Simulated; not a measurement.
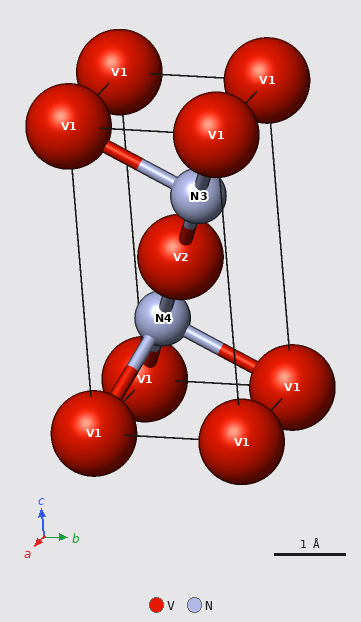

Figure 1. The input geometry of run 1 (ball-and-stick view of the reduced cell, seen slightly off an axis; atoms are numbered from 1 in the order of the input). Near neighbours in the crystal (not all of them lie inside the picture): V has 6 N at 2.11 Å; N has 6 V at 2.11 Å.

**What a change does: single-point calculation on VN**

System: VN (4 atoms in the cell).
Method of run 1: DFT with r2SCAN, PAW plane waves, Ueff = 2.22 eV on V d, spin-polarised.

The structure is a generated one, with these elements put on the sites of a known structure type; it need not be a known phase. Text and figures count atoms from 1; the logs count them from 0 in places.

## Input, run 1
```yaml
crystal:
  lattice:
    - [4.21865267, 2.10932634, 2.10932634]
    - [2.10932634, 4.21865267, 2.10932634]
    - [2.10932634, 2.10932634, 4.21865267]
  atoms:
    - { symbol: V, position: [0.0, 0.0, 0.0], spin: 1.5 }
    - { symbol: V, position: [0.5, 0.5, 0.5], spin: -1.5 }
    - { symbol: "N", position: [0.25, 0.25, 0.25] }
    - { symbol: "N", position: [0.75, 0.75, 0.75] }
kpoints:
  mp_grid: { grid: [7, 7, 7], shift: [0, 0, 0] }
magnetization:
  spin_polarized: true
scf:
  occupations: { method: fermi_dirac }
hamiltonian:
  pseudopotentials: { kind: paw }
  xc: r2scan
  hubbard:
    projectors: all-electron-ortho-atomic
    sites: [{ species: V, l: d, u_eff: 2.22 }]
basis:
  ecutwfc: 500
output:
  forces: true
  stress: true
  eigenvalues: true
  write_density: true
  write_potential: true
  elf: true
  volumetric_format: npy
```

Launched with:
```bash
dft run input.yaml --threads 1 --pin off --max-ram 2560MiB --backend cpu --events-out ev --progress --plain --runs-dir out
```

Hardware: 1 thread of Intel Xeon (Granite Rapids), 144 GiB of memory available, shared host.

## Output, shortened to warnings, some set-up lines, iterations and results (run 1)
```
Basis set: ecut = 500 eV, 1007 PW (Γ), FFT grids on a1−a2, a2, −a2+a3, exchange–correlation on 96×160×96 points (64 copies of the dense FFT grid, shifted against one another)
Symmetry: 12 space group operations
k-points: 44 of 343
Initial density: superposition of atomic densities (chi_scale 0.1, normalization cell, long waves kept (reshape's long-wave potential 0.00 eV rms))
[...]
SCF iter   1: F=—  HF=-6603.275339 eV  |F-HF|=—  |Δ(HF+E_count)|=         —  Δρ=4.64e-2 (↑4.64e-2 ↓4.64e-2)  dr2=2.88e0  dr2_τ=1.53e-1  dr2_m=1.46e-1  M=0.000 μB ∫|m|=3.159 …
SCF iter   2: F=—  HF=-6603.962481 eV  |F-HF|=—  |Δ(HF+E_count)|=   6.87e-1  Δρ=2.68e-2 (↑2.68e-2 ↓2.68e-2)  dr2=6.43e-1  dr2_τ=1.25e-2  dr2_m=7.14e-2  M=0.000 μB ∫|m|=3.584 …
SCF iter   3: F=—  HF=-6604.204352 eV  |F-HF|=—  |Δ(HF+E_count)|=   2.42e-1  Δρ=1.75e-2 (↑1.75e-2 ↓1.75e-2)  dr2=1.51e-1  dr2_τ=9.19e-3  dr2_m=2.45e-2  M=0.000 μB ∫|m|=3.789 …
SCF iter   4: F=—  HF=-6604.473440 eV  |F-HF|=—  |Δ(HF+E_count)|=   2.69e-1  Δρ=9.45e-3 (↑9.45e-3 ↓9.45e-3)  dr2=1.28e-1  dr2_τ=2.11e-3  dr2_m=1.94e-3  M=0.000 μB ∫|m|=3.806 …
SCF iter   5: F=—  HF=-6604.621843 eV  |F-HF|=—  |Δ(HF+E_count)|=   1.48e-1  Δρ=5.67e-3 (↑5.67e-3 ↓5.67e-3)  dr2=1.44e-2  dr2_τ=1.76e-3  dr2_m=6.39e-3  M=0.000 μB ∫|m|=3.891 …
[... 15 lines ...]
SCF iter   1: F=-6605.171119 eV  HF=-6605.171119 eV  |F-HF|=1.35e-8  |Δ(HF+E_count)|=         —  Δρ=4.31e-6 (↑4.31e-6 ↓4.31e-6)  dr2=1.25e-8  dr2_τ=2.69e-10  dr2_m=2.26e-9  …
SCF iter   2: F=-6605.164746 eV  HF=-6605.164403 eV  |F-HF|=3.43e-4  |Δ(HF+E_count)|=   6.72e-3  Δρ=1.74e-3 (↑1.74e-3 ↓1.74e-3)  dr2=1.71e-3  dr2_τ=4.64e-5  dr2_m=1.15e-4  …
SCF iter   3: F=-6605.171048 eV  HF=-6605.171091 eV  |F-HF|=4.30e-5  |Δ(HF+E_count)|=   6.69e-3  Δρ=2.18e-4 (↑2.18e-4 ↓2.18e-4)  dr2=6.13e-5  dr2_τ=1.15e-6  dr2_m=8.10e-7  …
SCF iter   4: F=-6605.171119 eV  HF=-6605.171119 eV  |F-HF|=1.23e-8  |Δ(HF+E_count)|=   2.74e-5  Δρ=6.21e-6 (↑6.21e-6 ↓6.20e-6)  dr2=2.76e-8  dr2_τ=6.77e-10  dr2_m=2.94e-9  …
SCF 2 converged in 4 iterations: F = -6605.171119 eV  dr2 = 2.76e-8
this state was not tested for a lower state beside it, because the mixer in use, unlike msr1, does not test its closes by its own steps (another_mixer; see scf.mixing.algorithm and scf.lower_state_search)
SCF converged after 19 iterations
Magnetization: 0.0000 μB (18.0000 up, 18.0000 down)
Absolute magnetization: 3.8739 μB (∫|ρ↑−ρ↓|, with the PAW one-centre terms)
Spin contamination: 1.8510 ħ² per cell (⟨S²⟩ above its minimum at these occupations)
Per-site moments (μB) at R_I (Å): [(1.5269747347283789, 0.8700971121562501), (-1.526974734728379, 0.8700971121562497), (1.1539209778973944e-16, 0.8700971121562501), (-1.6219852052930003e-16, 0.8700971121562497)]
Free energy (F): -6605.171119 eV
Harris-Foulkes:  -6605.171119 eV  (|F-HF|=1.35e-8)
Internal energy: -6605.167460 eV  (E = F + TS)
E sigma→0 (E₀):  -6605.169290 eV
Entropy (-TS):   -0.003658 eV (-0.915 meV/atom)
Fermi energy:    16.343456 eV
--- Per-component energies (eV) ---
  E_band       = -281.999914
  E_kinetic    = 936.364465
  E_local      = -2034.349268  (includes V_loc(G=0)·N_el)
  E_nonlocal   = 0.956886
  E_hartree    = 885.538980
  E_xc         = -374.338848
  E_vxc        = -538.632876  (∫ρ·V_xc dr)
  E_hubbard    = 2.967247  (on-site DFT+U / exact-exchange correction)
  E_vhub       = -1.815585  (the Hubbard potential's part of the band-sum identity)
  E_paw        = -2502.136711  (= ΣΔE_a)
  E_vpaw       = -449.254497  (= ΣTr[D̂ρ^β])
  E_aug_tail   = 0.000371  (compensation charges beyond the density's cutoff)
  E_vtau       = 33.655226  (kinetic-family band-sum trace: ∫τ·v_τ [+ j·A + Jᵃ·Aᵃ] dr)
  E_ewald      = -3519.579893
  E_core_change = -0.590691  (= ΣΔE_core)
  E_smearing   = -0.003658  (= −TS)
  E_closure    = -0.000000  (closes the sum)
  Σ components = -6605.171119   (vs F -6605.171119, Δ=0.00e0)
--- Forces (eV/Å), atoms counted from 1 ---
  atom   1  V     -0.00000000    -0.00000000     0.00000000
  atom   2  V      0.00000000     0.00000000     0.00000000
  atom   3  N      0.00000000     0.00000000     0.00000000
  atom   4  N     -0.00000000    -0.00000000    -0.00000000
  max |Σ_I F_I| component: 2.27e-28 eV/Å
--- Stress (GPa, compression-positive) ---
        2.932617      -1.485443      -1.485443
       -1.485443       2.932617      -1.485443
       -1.485443      -1.485443       2.932617
  P = ⅓ Tr σ = 2.9326 GPa (29.326 kbar)
Occupation matrices written to [file]
```

The input of run 2 differs as follows (lines with − go, lines with + come):
```diff
-  occupations: { method: fermi_dirac }
+  occupations: { method: tetrahedron }
+  n_extra_bands: 4
-  ecutwfc: 500
+  ecutwfc: "300 eV"
-  write_density: true
-  write_potential: true
-  elf: true
-  volumetric_format: npy
```

What does this change do to the results?

The energy of run 2 (smearing taken to zero) is 229.6 meV per atom higher, the joint effect of these numerical settings. The pressure goes from 2.93 to 2.71 GPa. The plane waves at Γ go from 1007 to 457. On the same kind of shared host run 2 took about 0.12 times as long.

## Output, shortened to warnings, some set-up lines, iterations and results (run 2)
```
Warning: output.forces, output.stress, relax.cell or npt_langevin: where a Kohn–Sham band that disperses or a degenerate level is filled in part under the method tetrahedron, the forces or the stress that this run publishes need not agree with its energy (scf.occupations.method in the input reference, under Limitations); prefer a smearing scheme for the forces or the stress
Warning: basis.ecutwfc = 300 eV is below the records' recommended 500 eV, and the density's cutoff is lower with it unless basis.ecutrho_ratio is high enough to keep the records' density cutoff: compare with a run at a higher cutoff
Basis set: ecut = 300 eV, 457 PW (Γ), FFT grids on a1−a3, a2−a3, a3, exchange–correlation on 72×72×120 points (64 copies of the dense FFT grid, shifted against one another)
Symmetry: 12 space group operations
k-points: 44 of 343
Initial density: superposition of atomic densities (chi_scale 0.1, normalization cell, long waves kept (reshape's long-wave potential 0.00 eV rms))
[...]
SCF iter   1: F=—  HF=-6602.293735 eV  |F-HF|=—  |Δ(HF+E_count)|=         —  Δρ=4.70e-2 (↑4.70e-2 ↓4.70e-2)  dr2=2.77e0  dr2_τ=1.48e-1  dr2_m=1.55e-1  M=0.000 μB ∫|m|=3.180 …
SCF iter   2: F=—  HF=-6602.991619 eV  |F-HF|=—  |Δ(HF+E_count)|=   6.98e-1  Δρ=2.76e-2 (↑2.76e-2 ↓2.76e-2)  dr2=6.30e-1  dr2_τ=1.34e-2  dr2_m=6.89e-2  M=0.000 μB ∫|m|=3.591 …
SCF iter   3: F=—  HF=-6603.250563 eV  |F-HF|=—  |Δ(HF+E_count)|=   2.59e-1  Δρ=1.99e-2 (↑1.99e-2 ↓1.99e-2)  dr2=1.87e-1  dr2_τ=1.05e-2  dr2_m=3.44e-2  M=0.000 μB ∫|m|=3.819 …
SCF iter   4: F=—  HF=-6603.552818 eV  |F-HF|=—  |Δ(HF+E_count)|=   3.02e-1  Δρ=1.34e-2 (↑1.34e-2 ↓1.34e-2)  dr2=2.62e-1  dr2_τ=4.03e-3  dr2_m=3.83e-3  M=0.000 μB ∫|m|=3.813 …
SCF iter   5: F=—  HF=-6603.700670 eV  |F-HF|=—  |Δ(HF+E_count)|=   1.48e-1  Δρ=7.21e-3 (↑7.21e-3 ↓7.21e-3)  dr2=7.11e-3  dr2_τ=2.35e-3  dr2_m=1.32e-2  M=0.000 μB ∫|m|=3.905 …
[... 8 lines ...]
SCF iter  14: F=—  HF=-6604.250715 eV  |F-HF|=—  |Δ(HF+E_count)|=   1.37e-4  Δρ=1.07e-4 (↑1.07e-4 ↓1.07e-4)  dr2=4.07e-6  dr2_τ=1.22e-7  dr2_m=2.12e-6  M=0.000 μB ∫|m|=3.885 …
SCF iter  15: F=—  HF=-6604.250713 eV  |F-HF|=—  |Δ(HF+E_count)|=   1.96e-6  Δρ=8.58e-5 (↑8.58e-5 ↓8.58e-5)  dr2=1.98e-6  dr2_τ=9.37e-8  dr2_m=1.11e-6  M=0.000 μB ∫|m|=3.886 …
SCF iter  16: F=—  HF=-6604.250722 eV  |F-HF|=—  |Δ(HF+E_count)|=   9.33e-6  Δρ=1.52e-5 (↑1.52e-5 ↓1.52e-5)  dr2=1.08e-7  dr2_τ=3.30e-9  dr2_m=3.29e-8  M=0.000 μB ∫|m|=3.886 …
SCF iter  17: F=-6604.250723 eV  HF=-6604.250723 eV  |F-HF|=1.07e-8  |Δ(HF+E_count)|=   9.96e-8  Δρ=8.67e-6 (↑8.67e-6 ↓8.67e-6)  dr2=6.42e-8  dr2_τ=1.32e-9  dr2_m=6.65e-9  …
SCF 1 converged in 17 iterations: F = -6604.250723 eV  dr2 = 6.42e-8
this state was not tested for a lower state beside it, because cold or Methfessel-Paxton smearing, or corrected tetrahedra, fill the levels in a way that the test cannot read (fill_not_monotonic; see scf.lower_state_search)
SCF converged after 17 iterations
Magnetization: 0.0000 μB (18.0000 up, 18.0000 down)
Absolute magnetization: 3.8831 μB (∫|ρ↑−ρ↓|, with the PAW one-centre terms)
Spin contamination: 1.8572 ħ² per cell (⟨S²⟩ above its minimum at these occupations)
Per-site moments (μB) at R_I (Å): [(1.5330882837638706, 0.8700971121562501), (-1.5330882837638706, 0.8700971121562497), (6.868376622566498e-16, 0.8700971121562501), (-6.18940972376001e-16, 0.8700971121562497)]
Free energy (F): -6604.250723 eV
Harris-Foulkes:  -6604.250723 eV  (|F-HF|=1.07e-8)
Internal energy: -6604.250723 eV  (E = F + TS)
E sigma→0 (E₀):  -6604.250723 eV
Fermi energy:    15.963894 eV
--- Per-component energies (eV) ---
  E_band       = -284.285750
  E_kinetic    = 940.422426
  E_local      = -2034.228900  (includes V_loc(G=0)·N_el)
  E_nonlocal   = -0.229545
  E_hartree    = 885.835372
  E_xc         = -375.263062
  E_vxc        = -540.109023  (∫ρ·V_xc dr)
  E_hubbard    = 2.968891  (on-site DFT+U / exact-exchange correction)
  E_vhub       = -1.826929  (the Hubbard potential's part of the band-sum identity)
  E_paw        = -2503.588485  (= ΣΔE_a)
  E_vpaw       = -453.803227  (= ΣTr[D̂ρ^β])
  E_aug_tail   = 0.003164  (compensation charges beyond the density's cutoff)
  E_vtau       = 33.810807  (kinetic-family band-sum trace: ∫τ·v_τ [+ j·A + Jᵃ·Aᵃ] dr)
  E_ewald      = -3519.579893
  E_core_change = -0.590691  (= ΣΔE_core)
  E_smearing   = -0.000000  (= −TS)
  E_closure    = -0.000000  (closes the sum)
  Σ components = -6604.250723   (vs F -6604.250723, Δ=0.00e0)
--- Forces (eV/Å), atoms counted from 1 ---
  atom   1  V     -0.00000000     0.00000000     0.00000000
  atom   2  V      0.00000000    -0.00000000     0.00000000
  atom   3  N      0.00000000     0.00000000     0.00000000
  atom   4  N     -0.00000000    -0.00000000    -0.00000000
  max |Σ_I F_I| component: 6.46e-27 eV/Å
--- Stress (GPa, compression-positive) ---
        2.705144      -1.443668      -1.443668
       -1.443668       2.705144      -1.443668
       -1.443668      -1.443668       2.705144
  P = ⅓ Tr σ = 2.7051 GPa (27.051 kbar)
Occupation matrices written to [file]
```

## The two runs side by side

```tsv
quantity	run 1	run 2
outcome	converged	converged
free energy per atom (eV)	−1651.2928	−1651.0627
energy per atom, smearing taken to zero (eV)	−1651.2923	−1651.0627
net moment of the cell (μB)	0.00	0.00
absolute moment of the cell (μB)	3.87	3.88
pressure (GPa)	2.93	2.71
largest force (eV/Å)	0.000	0.000
irreducible k-points	44	44
plane waves at Γ	1007	457
gap on the mesh (eV)	–	0.36
SCF iterations	–	17
wall time (shared host)	46 s	5.4 s
```

For run 1: Warnings: no lower state was ruled out. For run 2: These settings are looser than, or depart from, a standard set-up, so the numbers are not reference values for this system. Warnings: the cutoff is below the recommended one; no lower state was ruled out.
